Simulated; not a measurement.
Yb2Se3

Input

```
crystal:
  lattice:
    - [4.1919651536, 0.0, 0.0]
    - [-2.0959825768, 3.6303483148, 0.0]
    - [0.0, 0.0, 17.2591928447]
  atoms:
    - { symbol: Yb, position: [0.6666666667, 0.3333333333, 0.9037354021] }
    - { symbol: Yb, position: [0.3333333333, 0.6666666667, 0.4037354021] }
    - { symbol: Yb, position: [0.6666666667, 0.3333333333, 0.5962645979] }
    - { symbol: Yb, position: [0.3333333333, 0.6666666667, 0.0962645979] }
    - { symbol: Se, position: [0.3333333333, 0.6666666667, 0.8246496882] }
    - { symbol: Se, position: [0.6666666667, 0.3333333333, 0.3246496882] }
    - { symbol: Se, position: [0.6666666667, 0.3333333333, 0.1753503118] }
    - { symbol: Se, position: [0.3333333333, 0.6666666667, 0.6753503118] }
    - { symbol: Se, position: [0.0, 0.0, 0.0] }
    - { symbol: Se, position: [0.0, 0.0, 0.5] }
basis:
  ecutwfc: 420
kpoints:
  mp_grid: { grid: [12, 12, 2] }
hamiltonian:
  xc: pbe
scf:
  occupations: { method: gaussian, width: 0.1 }
output:
  forces: true
  stress: true
  eigenvalues: true
  write_density: true
  write_potential: true
  elf: true
  volumetric_format: npy
relax:
  adjacent_minimum: "off"
  f_tol: 0.01
  max_steps: 30
  cell: { stress_tol: 0.1, fix: [volume] }
```

Command:

```sh
dft run input.yaml --threads 1 --pin off --max-ram 2560MiB --backend cpu --events-out ev --progress --plain --runs-dir out
```

Below, planes, directions and counts refer to the conventional cell (a = 4.19 Å, b = 4.19 Å, c = 17.32 Å, α = 90.00°, β = 90.00°, γ = 120.00°).

The fields are those of the run's last geometry, not of the input's.

Space group P6₃/mmc; a generated structure, not necessarily the stable one; changed on purpose from its base cell (volume × 0.94, shape and atoms relaxed); computed pressure about 3 GPa in this cell; computed without spin polarisation; no Hubbard U on the f states and no spin–orbit coupling.

Theory: DFT PBE, scalar-relativistic, plane waves, PAW.

The density is the valence pseudo-density of a PAW calculation; it isn't the true density close to the nuclei.

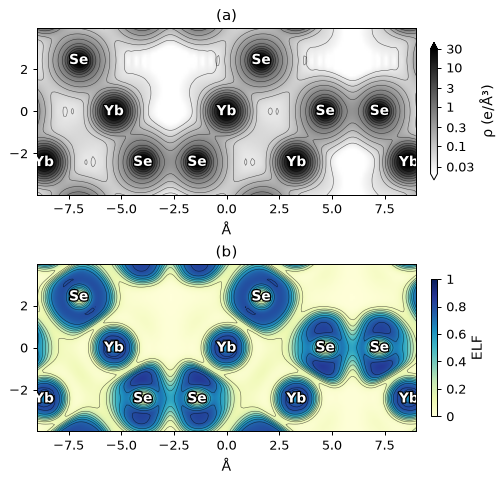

Figure 1. (a) valence electron density; (b) ELF on the (110) plane of the conventional cell.

Question: What do the fields say about this system?

Answer:
- The section cuts through Yb and Se sites.
- Se–Se (2.57 Å): ρ at the midpoint is about 0.44 e/Å³; the ELF peaks at about 0.70 between the atoms.
- Yb–Se (2.78 Å): the density is about 0.3 e/Å³ at the midpoint; the ELF is about 0.30 at the midpoint.
- Yb–Se (2.93 Å): ρ is about 0.22 e/Å³ halfway; the ELF is about 0.25 at the midpoint and 0.10 at its lowest between the atoms: no shared electron pair shows on this line.
- The density dies away to nearly zero in the voids.
- The features right at Yb lie inside the PAW spheres, where the map follows smoothed inner orbitals and isn't to be read closely.

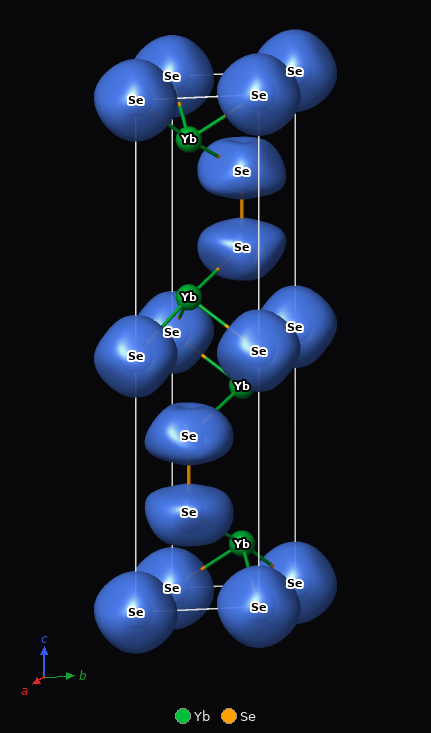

Figure 2. Isosurface of the electron localisation function at 0.65 (blue), seen slightly off an axis. Core shells and regions of very low density are left out. Sticks mark near contacts.

Question: What do the ELF domains correspond to?

Answer: The surface consists of six regions wrapped around Se (the valence shell of each), counted in one cell of 10 atoms. Any copies at cell faces, edges or corners count once.

Question: Does the calculation make it a metal, or give it a gap?

Answer: It has no gap at the Fermi level in this calculation; for some compounds with open d or f shells that is a failure of the functional, or of the magnetic order tried, and not a property.

The PBE fixed-volume relaxation behind this (10 atoms in its input) took 3.4 min (wall time) on one thread of Intel Xeon 6975P-C (Granite Rapids), with a peak memory of 1.1 GiB. The host was shared, so the time is rough. The program was a development build.
